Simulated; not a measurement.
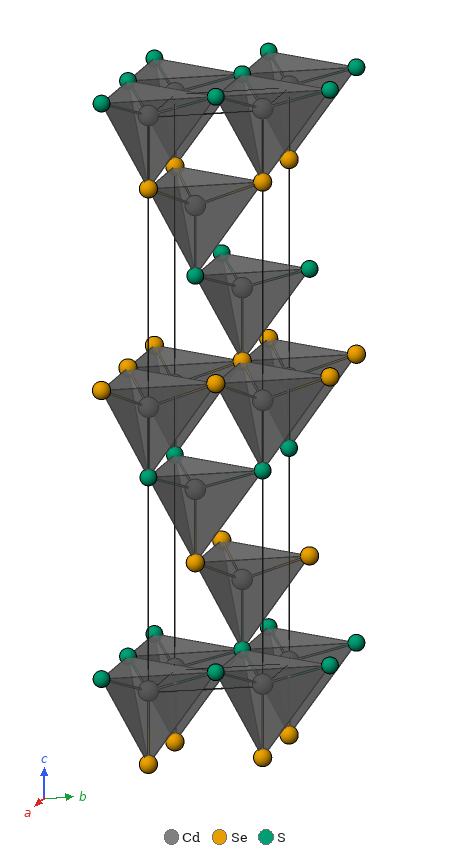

We look at a polyhedral model of the crystal slightly off an axis. The conventional unit cell is outlined; an atom on or near a face, edge or corner is repeated at each equivalent position. Some neighbours outside the box are added. Cell: a = 4.28 Å, b = 4.28 Å, c = 21.02 Å, α = 90.00°, β = 90.00°, γ = 120.00°.

Its origin is a structure type filled with these elements by a generator (whether the compound takes this form wasn't checked). Earlier steps of the study may have refined or changed the cell and positions. The program was used for an electronic-structure calculation on it.

Q: Explain the picture.

A: The material is Cd2SeS. The structure has R3m (No. 160) symmetry and a rhombohedral (trigonal R) lattice. Cell content 6 Cd, 3 Se, 3 S; Z = 3. Each Se atom is coordinated by four Cd in a tetrahedral arrangement at about 2.7 Å. The S atoms are each bonded to four Cd in a tetrahedral arrangement at about 2.6 Å. Cd takes two kinds of site: 3a with three S and one Se in a tetrahedral arrangement (about 2.6 Å to S, 2.7 Å to Se); 3a with three Se and one S in a tetrahedral arrangement (about 2.7 Å to Se, 2.6 Å to S). The bonds build a three-dimensional framework.

Results below were computed with DFT PBE, scalar-relativistic, plane waves, PAW; the settings were an energy cutoff of 420 eV, k-points about 0.29 Å⁻¹ apart, Gaussian smearing of 0.02 eV, no spin polarisation.

Q: How large a gap does the method give, if there is one?

A: A semiconductor at this level, with a gap of 0.62 eV, direct.

Q: How charged are the atoms, by the Bader scheme?

A: Cd +0.75 to +0.83 e; Se -0.73 e; S -0.85 e.

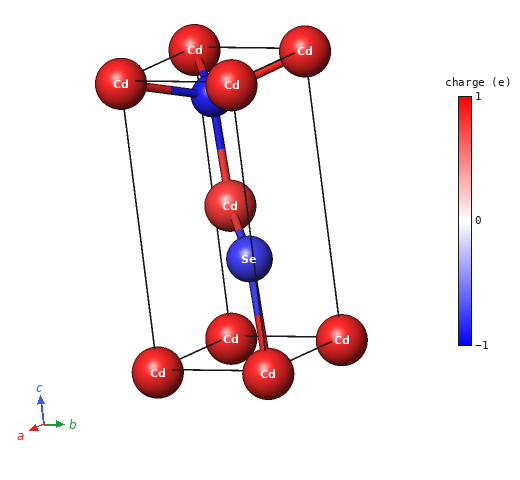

The atoms coloured by those charges. The run's cell of 4 atoms is drawn in a reduced setting, so axes and origin can differ from the first picture.

Q: Is the structure relaxed at this level of theory?

A: Yes. All forces vanish to within 0.01 eV/Å. The pressure is 0.0 GPa, close to zero.

Cost: the PBE single point behind this (4 atoms in its input) took 48 s of wall time on one thread of Intel Xeon 6975P-C (Granite Rapids), with a peak memory of 0.56 GiB. The command was `dft run input.yaml --threads 1 --pin off --max-ram 2560MiB --backend cpu --events-out ev --progress --plain --runs-dir out`. The host was shared, and the program was a development build.
